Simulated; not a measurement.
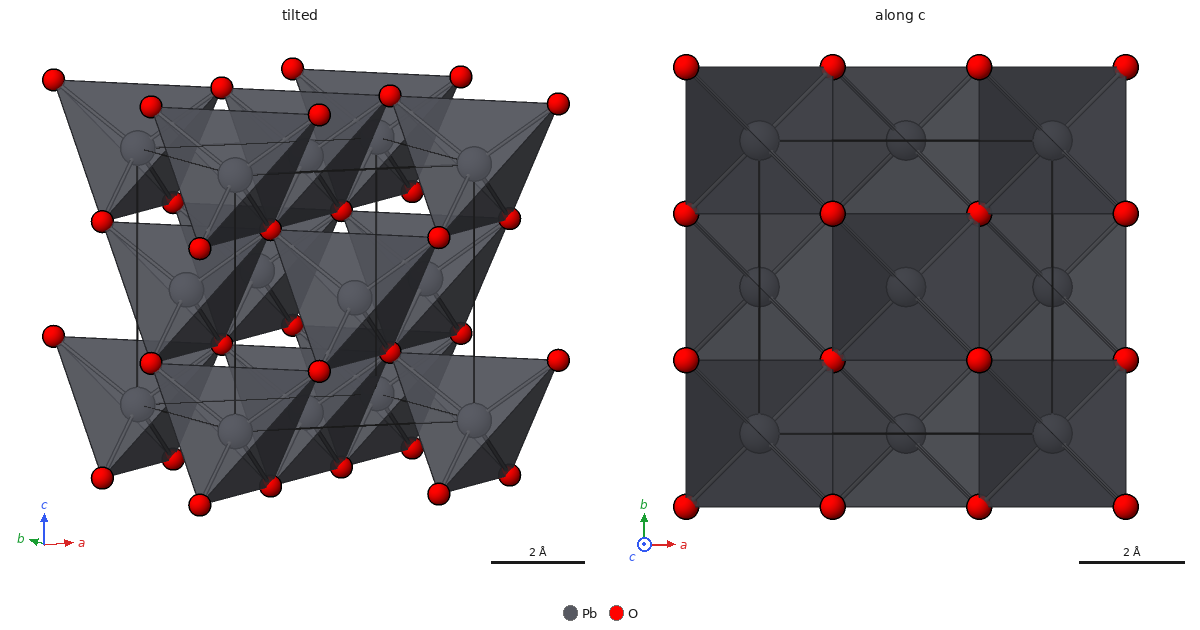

We look at a polyhedral model of the crystal slightly off an axis and along the c axis. The wireframe shows the conventional unit cell. Some neighbours outside the box are added.

PbO, zinc blende (sphalerite type), space group F-43m (No. 216), a = 5.598 Å, b = 5.598 Å, c = 5.598 Å, α = 90.00°, β = 90.00°, γ = 90.00°. The starting point was a structure type filled with these elements by a generator (whether the compound takes this form wasn't checked). Earlier steps of the study, as a rule a relaxation of our own, may have changed the cell and positions, so they can lie some per cent off the listed ones. The program was used for an electronic-structure calculation on it.

This one geometry was computed with an electronic-structure code (DFT, plane waves, PAW) at six levels of theory: HSE06, PBE0, PBE with spin-orbit coupling, r2SCANh, r2SCAN and dielectric-dependent PBE0 (fraction 1/eps_inf of PBE). It was relaxed beforehand with r2SCAN.

Which level gives the highest pressure at this volume, and what does that say about its equilibrium volume?

Answer. Highest: PBE with spin-orbit coupling (2.2 GPa), which points to the largest equilibrium volume. Lowest, with the smallest volume: r2SCANh (-0.4 GPa) and r2SCAN (0.0 GPa). Levels within 0.5 GPa of each other can't be told apart.

How does the band gap change with the level of theory?

Answer. PBE with spin-orbit coupling: a gap of 0.37 eV, indirect; r2SCAN: a gap of 0.62 eV, indirect; HSE06: a gap of 1.04 eV, indirect; dielectric-dependent PBE0 (fraction 1/eps_inf of PBE): a gap of 1.05 eV, indirect; r2SCANh: a gap of 1.10 eV, indirect; PBE0: a gap of 1.69 eV, indirect.

Collect the results in a table.

Answer.
| level | cutoff (eV) | k-mesh of the run's cell | gap (eV) | pressure (GPa) |
| --- | --- | --- | --- | --- |
| HSE06 | 420 | 6×6×6 | 1.04 | 0.4 |
| PBE0 | 420 | 6×6×6 | 1.69 | 0.3 |
| PBE with spin-orbit coupling | 420 | 8×8×8 | 0.37 | 2.2 |
| r2SCANh | 500 | 6×6×6 | 1.10 | -0.4 |
| r2SCAN | 500 | 8×8×8 | 0.62 | 0.0 |
| dielectric-dependent PBE0 (fraction 1/eps_inf of PBE) | 420 | 6×6×6 | 1.05 | 1.3 |

Gaps are taken on the k-mesh or band path of each run.

Run times: 6 timed runs behind this (inputs of 2 atoms) needed 2.7 to 64 s of wall time each (median 49 s), on 2 threads of Arm Neoverse V2. Of these: r2SCAN single point, 2.7 s; HSE06 single point, 49 s; PBE0 single point, 49 s; r2SCANh single point, 58 s. Launch command: `dft run input.yaml --threads 2 --pin off --max-ram 2211MiB --backend cpu --events-out ev --progress --plain --runs-dir out`. Each time covers all that its run computed. The hosts were shared, and the program was a development build.
